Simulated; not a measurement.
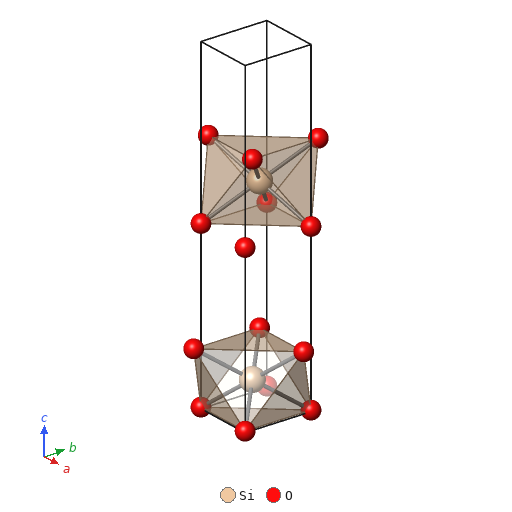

System: SiO₂, space group P6_3mc (No. 186) (cell built by us, not taken from a database). The picture shows the cell.

Input file:
```
crystal:
  lattice:
    - [2.6869766154, 0.0, 0.0]
    - [-1.3434883077, 2.3269900083, 0.0]
    - [0.0, 0.0, 9.1721413995]
  atoms:
    - { symbol: Si, position: [0.6666666667, 0.3333333333, 0.104246904] }
    - { symbol: Si, position: [0.3333333333, 0.6666666667, 0.604246904] }
    - { symbol: O, position: [0.3333333333, 0.6666666667, 0.2040586646] }
    - { symbol: O, position: [0.0, 0.0, 0.0044931914] }
    - { symbol: O, position: [0.6666666667, 0.3333333333, 0.7040586646] }
    - { symbol: O, position: [0.0, 0.0, 0.5044931914] }
basis:
  ecutwfc: 420
kpoints:
  mp_grid: { grid: [12, 12, 4] }
hamiltonian:
  xc: pbe
  dispersion: d3bj
scf:
  occupations: { method: fixed }
output:
  forces: true
  stress: true
  eigenvalues: true
  polarization: {}
elastic:
  mode: relaxed_ion
  stencil: two_point
```

Run as:
```bash
dft run input.yaml --threads 1 --pin off --max-ram 2560MiB --backend cpu --events-out ev --progress --plain --runs-dir out
```

How it was computed, with an electronic-structure code: proper piezoelectric stress tensor of an insulator from Berry phases at small strains, Voigt columns xx yy zz yz xz xy, Cartesian axes of the cell vectors; plane waves with PAW datasets, Γ-centred k mesh. Level: PBE with D3(BJ), no spin polarisation.

wave cutoff 420 eV; k mesh 12×12×4; occupations fixed; pressure 0 GPa; ions relaxed; strain amplitude 0.002.

Predict the piezoelectric tensor e in Voigt notation.

The largest component is e33 = 0.014 C/m². Five components exceed 1 % of the largest: e15 = −0.012, e24 = −0.012, e31 = −0.006, e32 = −0.006, e33 = 0.014 C/m².

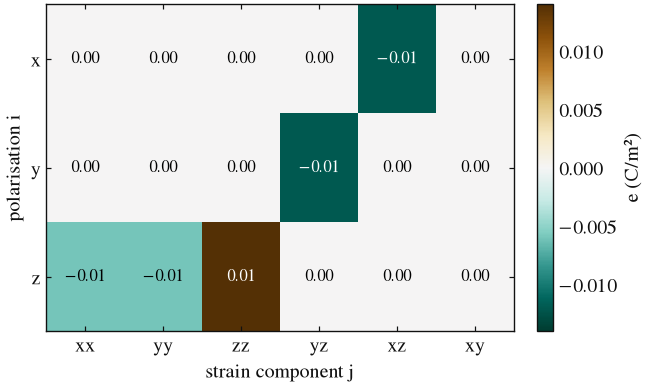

The PBE+D3(BJ) elastic-constant run behind this (6 atoms in its input) took 3.7 min on one thread of AMD EPYC 9R45 (Zen 5), with a peak memory of 0.6 GiB. The host was shared with other jobs. The program was a development build.
